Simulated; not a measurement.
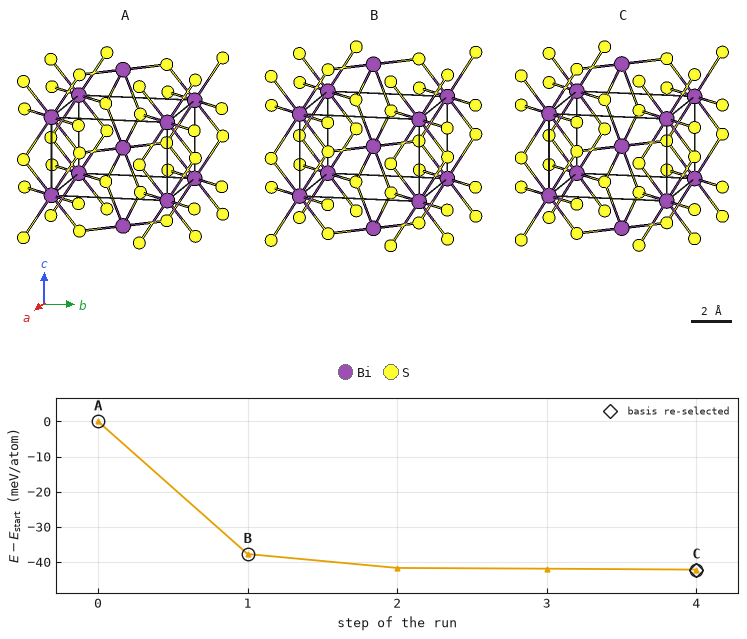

Frames of a relaxation of a crystal of BiS2 (built on the MgH2-136 type type), marked on the history of the run. The picture is a ball-and-stick view of the cell of the calculation, seen slightly off an axis.

Computed with an electronic-structure code, DFT, PBEsol, plane waves, PAW.

Input file:
```yaml
crystal:
  lattice:
    - [6.06491275, 0.0, 0.0]
    - [0.0, 6.06491275, 0.0]
    - [0.0, 0.0, 4.05421407]
  atoms:
    - { symbol: Bi, position: [0.5, 0.5, 0.5] }
    - { symbol: Bi, position: [0.0, 0.0, 0.0] }
    - { symbol: S, position: [0.695572, 0.695572, 0.0] }
    - { symbol: S, position: [0.804428, 0.195572, 0.5] }
    - { symbol: S, position: [0.304428, 0.304428, 0.0] }
    - { symbol: S, position: [0.195572, 0.804428, 0.5] }
kpoints:
  mp_grid: { grid: [4, 4, 6] }
hamiltonian:
  xc: pbesol
scf:
  occupations: { method: fermi_dirac, width: 0.03 }
relax:
  f_tol: 0.01
  cell: {}
  max_steps: 120
output:
  write_density: true
  write_potential: true
  elf: true
  volumetric_format: npy
```

Command:
```bash
dft run input.yaml --threads 2 --pin off --max-ram 2211MiB --backend cpu --events-out ev --progress --plain --runs-dir out
```

### What happens along the run?

The largest moves relative to the cell, 0.040 Å, are those of S3, S4, S5 and S6. S5 goes along [1 1 0]. Bi stays in place. The drawn cell changes as follows: a = b 6.065 → 6.162 Å (+1.6 %), c 4.054 → 4.258 Å (+5.0 %); the volume changes by +8.4 %. Near-neighbour distances that change, for instance: Bi1–S4 2.611 → 2.693 Å, Bi1–S3 2.631 → 2.702 Å. Bond angles that change, for instance: S3–Bi1–S3 100.8° → 104.0°, Bi1–S3–Bi1 100.8° → 104.0°, S3–Bi1–S5 79.2° → 76.0°. The space group stays P4_2/mnm (No. 136). The energy falls by 42.1 meV per atom in 3 accepted moves (4 points after the start). Largest force component: 0.042 eV/Å at the start, 0.0016 eV/Å at the end. Pressure: 6.16 GPa at the start and −0.01 GPa at the end. The SCF was repeated once at an unchanged geometry on a basis and grid sized afresh for the cell, which shifted the energy by 0.3 meV per atom at most. Cost: 22 s on 2 threads of Arm Neoverse V1, on a shared host, peak memory 0.48 GiB. Energy changes below include the shifts from bases selected anew. From step 0 to 1: S atoms move most (0.03 Å), volume +11.7 %, energy −37.7 meV per atom. From step 1 to 4: volume −2.9 %, energy −4.4 meV per atom.

| step | E − E(0), meV/atom | largest force component, eV/Å | pressure, GPa | volume, Å³/atom | note |
| --- | --- | --- | --- | --- | --- |
| 0 | 0.00 | 0.0416 | 6.16 | 24.854 |  |
| 1 | -37.71 | 0.0339 | -1.51 | 27.750 |  |
| 2 | -41.67 | 0.0065 | -0.26 | 27.097 |  |
| 3 | -41.88 | 0.0015 | 0.00 | 26.949 |  |
| 4 | -42.15 | 0.0016 | -0.01 | 26.949 | same geometry, new basis |
